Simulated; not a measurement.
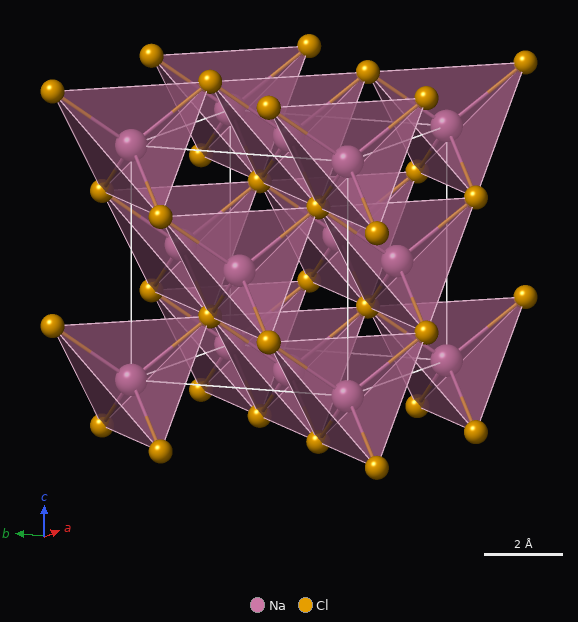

*The input geometry (polyhedral view of the cell 4 times as large as that of the calculation, set on its symmetry axes, seen at an oblique angle; polyhedra are completed across the faces of the cell). An atom can appear more than once, as a periodic image.*

Single-point calculation of NaCl

System: NaCl (F-43m, 2 atoms in the cell).
Method: DFT, PBE, plane waves, PAW, no spin polarisation.

The structure was built on a prototype by a generator. The geometry comes from this level: r2SCAN.

**Input**
```yaml
crystal:
  lattice:
    - [0.0, 3.0872727775, 3.0872727775]
    - [3.0872727775, 0.0, 3.0872727775]
    - [3.0872727775, 3.0872727775, 0.0]
  atoms:
    - { symbol: Na, position: [0.0, 0.0, 0.0] }
    - { symbol: Cl, position: [0.25, 0.25, 0.25] }
kpoints:
  mp_grid: { grid: [6, 6, 6] }
hamiltonian:
  xc: pbe
scf:
  occupations: { method: fixed }
  n_extra_bands: 4
output:
  forces: true
  stress: true
  eigenvalues: true
  write_density: true
  write_potential: true
  elf: true
  volumetric_format: npy
```

Machine: 4 threads of Arm Neoverse V1, 112 GiB of memory available, shared host.

Run as:
```bash
dft run input.yaml --threads 4 --pin off --max-ram 3686MiB --backend cpu --events-out ev --progress --plain --runs-dir out
```

**Output**
```
scf.n_extra_bands = 4 over 8 filled bands (N_el = 16.0): the run solves 12 bands
Engine: dft, aarch64-unknown-linux-gnu
Pseudopotentials: kind: paw
Pseudopotential: Na, paw, valence charge 9, recommended cutoff 420 eV (normal), Na.paw
Pseudopotential: Cl, paw, valence charge 7, recommended cutoff 420 eV (normal), Cl.paw
Functional definition: PBE
  parameter kappa = 0.804
  parameter beta = 0.06672455060314922
  exchange = pbe_x(kappa = kappa, mu = beta*pi^2/3)
  correlation = pbe_c(beta = beta)
Crystal: 2 atoms, lattice volume = 58.851 Å³
Basis set: ecut = 420 eV, 1139 PW (Γ), exchange–correlation on 60×60×60 points (8 copies of the dense FFT grid, shifted against one another)
Bands: 12, of which v1, the nominal top of the filled ones, is band 8 counted from 1 (7 counted from 0)
Symmetry: 24 space group operations
Space group: F-43m (ITA 216), of the structure as read, at distance tolerance 3.9e-5 Å
k-points: 16 of 216 (time reversal used)
Non-local potential: Na, projectors of the file, l = 0: 3, l = 1: 2, l = 2: 1
Non-local potential: Cl, projectors of the file, l = 0: 2, l = 1: 2, l = 2: 2
PAW form: soft (Blöchl's): semilocal exchange-correlation on the pseudo side does not see the compensation charge
PAW one-centre angular grid: Na, 110 points (default); XC on 64 Gauss nodes
PAW one-centre angular grid: Cl, 110 points (default); XC on 64 Gauss nodes
Initial density: superposition of atomic densities (neutral atoms: chi_scale 0, normalization atom), corrected by the library's trained network
Initial wavefunctions: pseudopotential atomic-orbital guess
Functional: x = pbe(κ = 0.804, μ = 0.2195149727645171), c = pbe(β = 0.06672455060314922)
SCF iter   1: F=—  HF=-2569.416396 eV  |F-HF|=—  |Δ(HF+E_count)|=         —  Δρ=5.82e-4  dr2=8.27e-5  ethr=1.77e-3  ⟨swp⟩=4.9  Hψ=968  notcnv=0  defer=30
preconditioner: auto → none  [insulator: Δε(μ)=4.929 eV  Ē_g=20.296 eV  n_scr=14 (ndim 8)  ℏωp=18.1 eV  f_vac=0.246  ε∞_Penn≈1.8]
SCF iter   2: F=—  HF=-2569.415912 eV  |F-HF|=—  |Δ(HF+E_count)|=   4.84e-4  Δρ=4.87e-4  dr2=2.14e-4  ethr=5.17e-7  ⟨swp⟩=3.0  Hψ=529  notcnv=0  defer=31
SCF iter   3: F=—  HF=-2569.415863 eV  |F-HF|=—  |Δ(HF+E_count)|=   4.96e-5  Δρ=2.50e-4  dr2=5.50e-5  ethr=5.17e-7  ⟨swp⟩=2.0  Hψ=253  notcnv=0  defer=32
SCF iter   4: F=—  HF=-2569.415859 eV  |F-HF|=—  |Δ(HF+E_count)|=   3.66e-6  Δρ=3.44e-5  dr2=1.25e-6  ethr=3.44e-7  ⟨swp⟩=2.4  Hψ=297  notcnv=0  defer=32
SCF iter   5: F=—  HF=-2569.415860 eV  |F-HF|=—  |Δ(HF+E_count)|=   1.08e-6  Δρ=1.36e-5  dr2=1.59e-7  ethr=7.83e-9  ⟨swp⟩=2.0  Hψ=270  notcnv=0  defer=32
SCF iter   6: F=-2569.415860 eV  HF=-2569.415860 eV  |F-HF|=7.17e-9  |Δ(HF+E_count)|=   4.11e-8  Δρ=4.11e-6  dr2=1.38e-8  ethr=6.25e-10  ⟨swp⟩=10.6  Hψ=1350  notcnv=0
SCF 1 converged in 6 iterations: F = -2569.415860 eV  dr2 = 1.38e-8
  greatest PAW one-centre occupation: 0.999 electrons in one spin orbital (limit 2), on the Na atom at site 0 (counted from 0), in its partial waves of l = 0
SCF converged after 6 iterations
Free energy (F): -2569.415860 eV
Harris-Foulkes:  -2569.415860 eV  (|F-HF|=7.17e-9)
Internal energy: -2569.415860 eV  (E = F + TS)
E sigma→0 (E₀):  -2569.415860 eV
Fermi energy:    -1.002122 eV
--- Per-component energies (eV) ---
  E_band       = -263.516171
  E_kinetic    = 282.915486
  E_local      = -1747.184087  (includes V_loc(G=0)·N_el)
  E_nonlocal   = 143.659943
  E_hartree    = 633.479206
  E_xc         = -146.916898
  E_vxc        = -173.118469  (∫ρ·V_xc dr)
  E_paw        = -922.544783  (= ΣΔE_a)
  E_vpaw       = -36.746035  (= ΣTr[D̂ρ^β])
  E_aug_tail   = 0.000056  (compensation charges beyond the density's cutoff)
  E_ewald      = -812.824783
  E_smearing   = -0.000000  (= −TS)
  E_closure    = 0.000000  (closes the sum)
  Σ components = -2569.415860   (vs F -2569.415860, Δ=0.00e0)
--- Forces (eV/Å), atoms counted from 1 ---
  atom   1  Na     0.00000000    -0.00000000    -0.00000000
  atom   2  Cl    -0.00000000     0.00000000    -0.00000000
  max |Σ_I F_I| component: 3.82e-17 eV/Å
--- Stress (GPa, compression-positive) ---
        0.703902       0.000000      -0.000000
        0.000000       0.703902       0.000000
       -0.000000       0.000000       0.703902
  P = ⅓ Tr σ = 0.7039 GPa (7.039 kbar)
--- Band table (eV; the first three rows and the last of 16) ---
  k-point 0: bands = ["-49.6848", "-21.6039", "-21.6039", "-21.6039", "-13.1196", "-1.0021", "-1.0021", "-1.0021", "3.9399", "10.1486", "10.1486", "10.1486"]
  k-point 1: bands = ["-49.6847", "-21.6075", "-21.6043", "-21.6043", "-13.0842", "-1.3214", "-1.0260", "-1.0260", "4.5481", "9.5390", "10.2625", "10.2625"]
  k-point 2: bands = ["-49.6846", "-21.6147", "-21.6051", "-21.6051", "-13.0124", "-1.8392", "-1.0725", "-1.0725", "5.7839", "8.5323", "9.8569", "9.8569"]
  k-point 15: bands = ["-49.6845", "-21.6182", "-21.6090", "-21.6078", "-12.9299", "-1.8154", "-1.4816", "-1.3368", "6.5804", "8.3700", "9.2486", "10.1385"]
```

**File rho_z.tsv**
```
# z_ang	rho[e/angstrom^3]
# format = dft-planar-average/11
# lattice	0.000000000	3.087272777	3.087272777
# lattice	3.087272777	0.000000000	3.087272777
# lattice	3.087272777	3.087272777	0.000000000
# sites	2
# site	11	0.000000000	0.000000000	0.000000000
# site	17	1.543636389	1.543636389	1.543636389
0.000000	7.824144e-1
0.145535	7.655778e-1
0.291071	6.688713e-1
0.436606	5.389006e-1
0.582142	4.263181e-1
0.727677	3.581898e-1
0.873213	3.265207e-1
1.018748	3.106926e-1
1.164283	3.017151e-1
1.309819	2.964581e-1
1.455354	2.866092e-1
1.600890	2.635236e-1
1.746425	2.257385e-1
1.891961	1.800376e-1
2.037496	1.362799e-1
2.183032	1.002664e-1
2.328567	7.277692e-2
2.474102	5.279116e-2
2.619638	3.871829e-2
2.765173	2.913166e-2
2.910709	2.329093e-2
3.056244	2.067003e-2
3.201780	2.192105e-2
3.347315	2.873379e-2
3.492850	4.507611e-2
3.638386	8.753043e-2
3.783921	1.845438e-1
3.929457	3.456223e-1
4.074992	5.372903e-1
4.220528	6.999587e-1
```

**File v_z.tsv**
```
# z_ang	v_es[eV]	v_tot[eV]
# format = dft-planar-average/11
# xc	pbe
# density_cutoff_ev	1680
# datasets	Na=:simpson_from_first_knot:soft	Cl=:simpson_from_first_knot:soft
# lattice	0.000000000	3.087272777	3.087272777
# lattice	3.087272777	0.000000000	3.087272777
# lattice	3.087272777	3.087272777	0.000000000
# sites	2
# site	11	0.000000000	0.000000000	0.000000000
# site	17	1.543636389	1.543636389	1.543636389
0.000000	-1.456161e0	-9.625357e0
0.145535	-1.805265e0	-1.039176e1
0.291071	-2.012884e0	-1.092272e1
0.436606	-2.086035e0	-1.120020e1
0.582142	-2.067064e0	-1.127893e1
0.727677	-2.039298e0	-1.123843e1
0.873213	-2.022246e0	-1.113567e1
1.018748	-1.911510e0	-1.090408e1
1.164283	-1.581041e0	-1.038899e1
1.309819	-9.831968e-1	-9.524804e0
1.455354	-1.321188e-1	-8.324037e0
1.600890	9.324287e-1	-6.849996e0
1.746425	2.137906e0	-5.208544e0
1.891961	3.344595e0	-3.531312e0
2.037496	4.354607e0	-2.031273e0
2.183032	5.005104e0	-8.915458e-1
2.328567	5.329826e0	-8.403713e-2
2.474102	5.458960e0	4.938829e-1
2.619638	5.451505e0	9.080451e-1
2.765173	5.344661e0	1.172751e0
2.910709	5.162196e0	1.279283e0
3.056244	4.919831e0	1.267700e0
3.201780	4.623677e0	1.000336e0
3.347315	4.268999e0	3.126612e-1
3.492850	3.813499e0	-6.993345e-1
3.638386	3.158713e0	-1.992420e0
3.783921	2.238249e0	-3.603931e0
3.929457	1.128647e0	-5.373662e0
4.074992	2.638187e-2	-7.084329e0
4.220528	-8.703138e-1	-8.548290e0
```

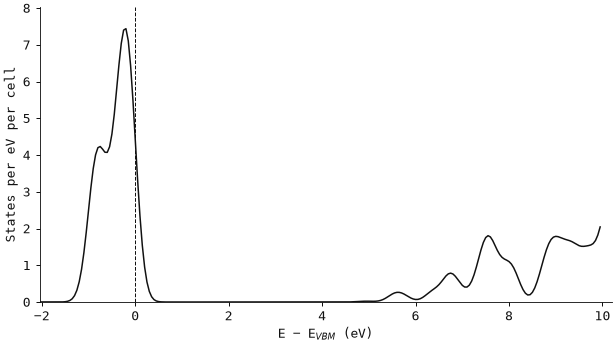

*Density of states (the curve is built from the levels of the k mesh with Gaussians 0.4 eV wide, which also blur the band edges), with energies from the valence-band top.*

There is a gap of 4.94 eV on the k-point mesh. Small ripples come from the finite k-point mesh.

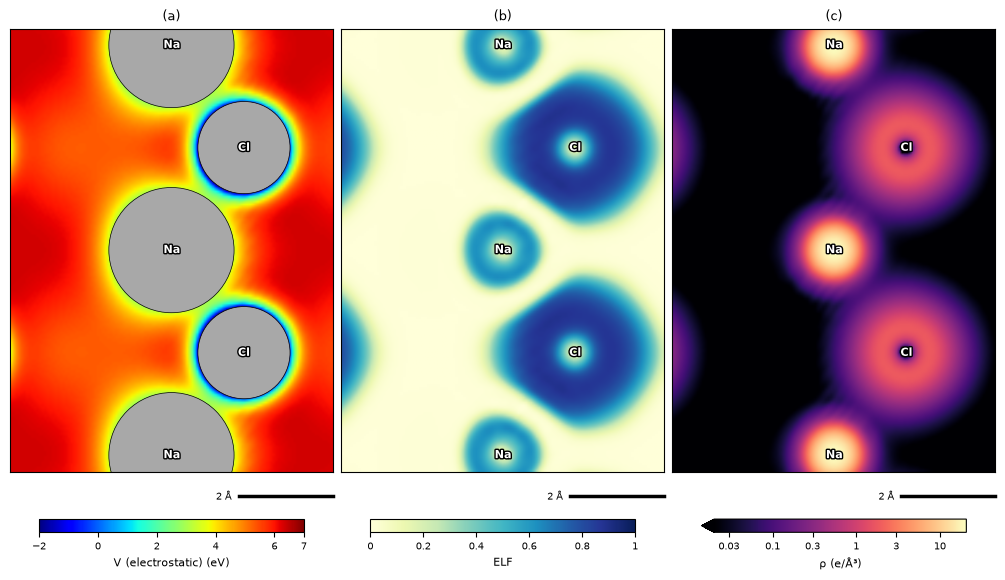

*(a) electrostatic potential (local pseudopotential plus Hartree) felt by an electron; (b) electron localisation function; (c) valence electron density on the (110) plane of the conventional cell. Grey discs, where drawn, cover atomic cores.*

Atoms in the plane: Na and Cl. Na–Cl (2.67 Å): ρ at the midpoint is about 0.18 e/Å³; the ELF is about 0.45 at the midpoint (a largely ionic contact). Away from the nuclei the density in this plane falls to 0.002 e/Å³ at its lowest. The strong features right at Na lie inside the PAW spheres (semicore, d or f shells) and say nothing about bonding. Outside the cores the potential energy rises away from the atoms and is highest about 2.6 Å from the nearest atoms; outside the discs it spans about 8 eV, and its zero is arbitrary. The plotted fields are those of the smooth pseudo-waves, so they aren't physical inside the PAW spheres.

**Key numbers**

```tsv
quantity	value
outcome	converged
space group (tolerance 0.01 Å)	F-43m (216)
electrons treated	16
free energy	−2569.4159 eV
Fermi energy	−1.002 eV
gap on the k-point mesh	4.94 eV
pressure	0.70 GPa
largest force (length of the vector)	under 0.001 eV/Å
wall time	0.63 s (CPU time 1.8 s)
peak memory	0.3 GiB
```
